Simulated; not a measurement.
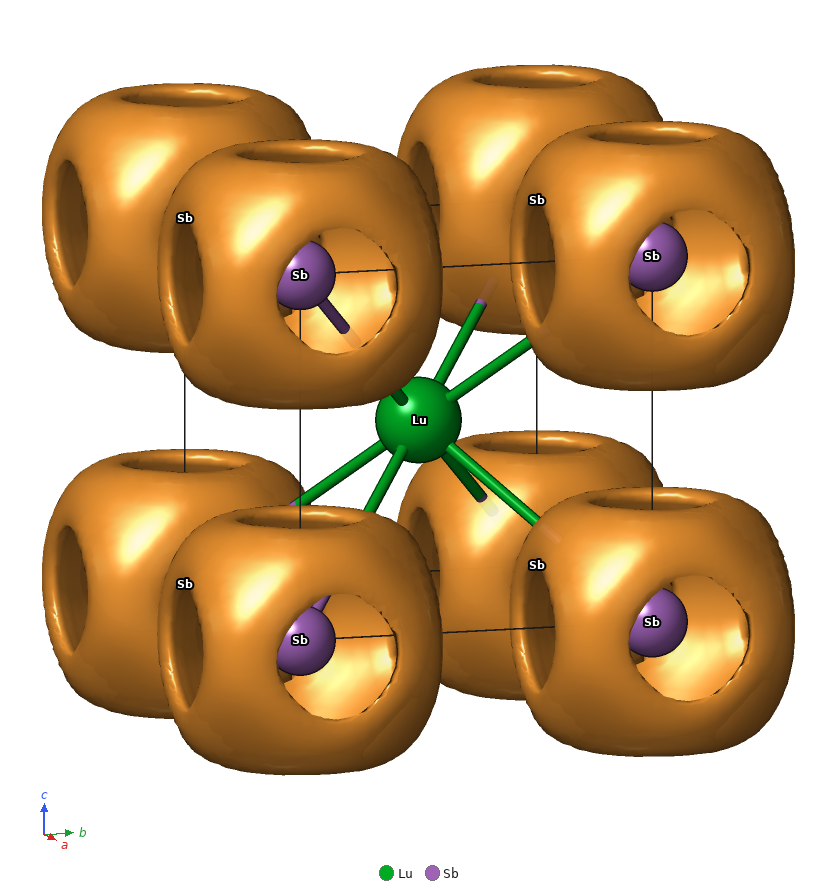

LuSb. Isosurface of the electron localisation function at 0.55 (orange), seen slightly off an axis. Core shells and regions of very low density are left out. Sticks mark near contacts.

Space group Pm-3m; a structure generated by program, which may or may not match a known phase.

The calculation used DFT PBE, scalar-relativistic, plane waves, PAW.

Q: Describe the localisation domains.

A: At this value the surface marks out one region wrapped around Sb (its valence shell), counted in one cell of 2 atoms. Regions shared between cells count once. Profiles from the grid: Lu–Sb (3.24 Å): the ELF peaks at about 0.65 in the valence shell of Sb, 1.4 Å from its nucleus, and is about 0.45 at the midpoint.

Q: Does the calculation give a band gap?

A: It has no gap at the Fermi level in this calculation.

Run time: the PBE cell relaxation behind this (2 atoms in its input) needed 33 s of wall time on one thread of Arm Neoverse V2, with a peak memory of 0.43 GiB. The host was shared, so the time is rough. The program was a development build.
